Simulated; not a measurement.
In$_{3}$Ga$_{5}$N$_{8}$

Input file:

```
crystal:
  lattice:
    - [-0.0051991127, -0.0030017091, -5.3631096467]
    - [3.3471274301, 5.751515096, 0.0064014384]
    - [3.3073944683, -5.7285752599, 0.0]
  atoms:
    - { symbol: In, position: [0.0012417436, 0.1601760693, 0.3248651143] }
    - { symbol: In, position: [0.0012417436, 0.1601760693, 0.8353109549] }
    - { symbol: Ga, position: [0.0047450633, 0.6654135244, 0.3327067622] }
    - { symbol: Ga, position: [0.0018985697, 0.6712481336, 0.8356240668] }
    - { symbol: In, position: [0.5014845743, 0.3425903509, 0.6712951755] }
    - { symbol: Ga, position: [0.4999980402, 0.3387099172, 0.1693549586] }
    - { symbol: Ga, position: [0.5021040453, 0.8290365537, 0.6650635761] }
    - { symbol: Ga, position: [0.5021040453, 0.8290365537, 0.1639729776] }
    - { symbol: "N", position: [0.6011908934, 0.155139979, 0.312353831] }
    - { symbol: "N", position: [0.6011908934, 0.155139979, 0.842786148] }
    - { symbol: "N", position: [0.6318144099, 0.6678522957, 0.3339261478] }
    - { symbol: "N", position: [0.6365693332, 0.6914436321, 0.845721816] }
    - { symbol: "N", position: [0.1041925778, 0.3546700271, 0.6773350136] }
    - { symbol: "N", position: [0.140104555, 0.3574515012, 0.1787257506] }
    - { symbol: "N", position: [0.1350597561, 0.8109577069, 0.6547331295] }
    - { symbol: "N", position: [0.1350597561, 0.8109577069, 0.1562245774] }
basis:
  ecutwfc: 420
kpoints:
  mp_grid: { grid: [6, 6, 6] }
  band_path: { path: [[0.0, 0.0, 0.0], [0.05, 0.0, 0.0]], npoints: 1 }
hamiltonian:
  xc: pbesol
scf:
  occupations: { method: gaussian, width: 0.02 }
  n_extra_bands: 11
output:
  forces: true
  stress: true
  eigenvalues: true
  write_density: true
  write_potential: true
  elf: true
  volumetric_format: npy
```

Run with:

```sh
dft run input.yaml --threads 4 --pin off --max-ram 10240MiB --backend cpu --events-out ev --progress --plain --runs-dir out
```

Below, planes, directions and counts refer to the conventional cell (a = 11.55 Å, b = 6.61 Å, c = 5.36 Å, α = 90.00°, β = 90.13°, γ = 90.00°).

Space group Cm; a generated structure, not necessarily the stable one.

Level of theory: DFT PBEsol, scalar-relativistic, plane waves, PAW.

The density is the valence pseudo-density of a PAW calculation; it isn't the true density close to the nuclei.

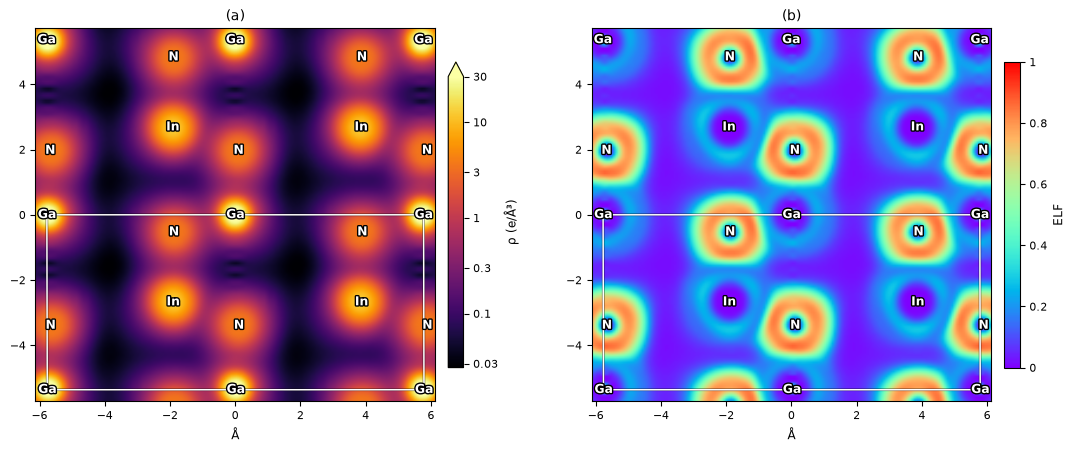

Figure 1. (a) valence charge density (pseudo); (b) ELF on the (010) plane of the conventional cell.

What do the fields say about this system?

Answer.
- Atoms in the plane: In, Ga and N.
- Ga–N (1.97 Å): the density is about 0.73 e/Å³ at the midpoint; the ELF peaks at about 0.85 in the valence shell of N, 0.7 Å from its nucleus, and is about 0.50 at the midpoint.
- In–N (2.15 Å): ρ is about 0.6 e/Å³ halfway; the ELF peaks at about 0.85 in the valence shell of N, 0.6 Å from its nucleus, and is about 0.25 at the midpoint (no localised pair shows between them).
- Between the atoms the lowest density in this plane is 0.03 e/Å³.

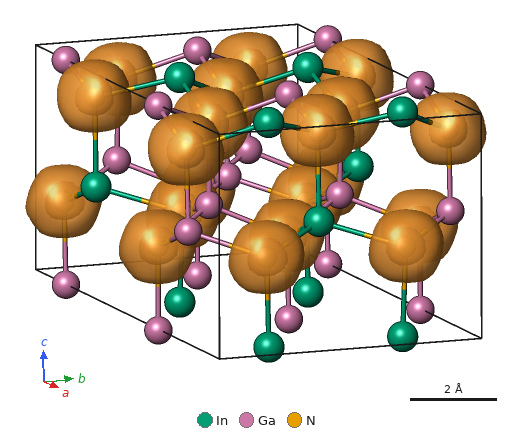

Figure 2. Isosurface of the ELF at 0.7 (orange), seen slightly off an axis. Only the valence region is drawn (cores and ρ < 0.01 e/Å³ removed). Sticks mark near contacts.

Identify the bonds, lone pairs and shells in this picture.

Answer. The ELF exceeds this value in 16 regions wrapped around N (the valence shell of each), counted in one cell of 32 atoms. Any copies at cell faces, edges or corners count once. Along the contacts the grid gives the following. Ga–N (1.91 Å): the ELF peaks at about 0.85 in the valence shell of N, 0.6 Å from its nucleus, and is about 0.50 at the midpoint. In–N (2.10 Å): the ELF peaks at about 0.85 in the valence shell of N, 0.7 Å from its nucleus, and is about 0.25 at the midpoint (no shared electron pair shows on this line).

Does the calculation make it a metal, or give it a gap?

Answer. It is gapped, with a Kohn–Sham gap of 0.72 eV on the k-point mesh (the band edges may lie off the mesh, which would make the gap smaller).

Time and hardware: a run of the calculation behind this (16 atoms in its input) took 62 s (wall time) on 4 threads of Arm Neoverse V1, with a peak memory of 1.1 GiB. The host was shared, and the program was a development build.
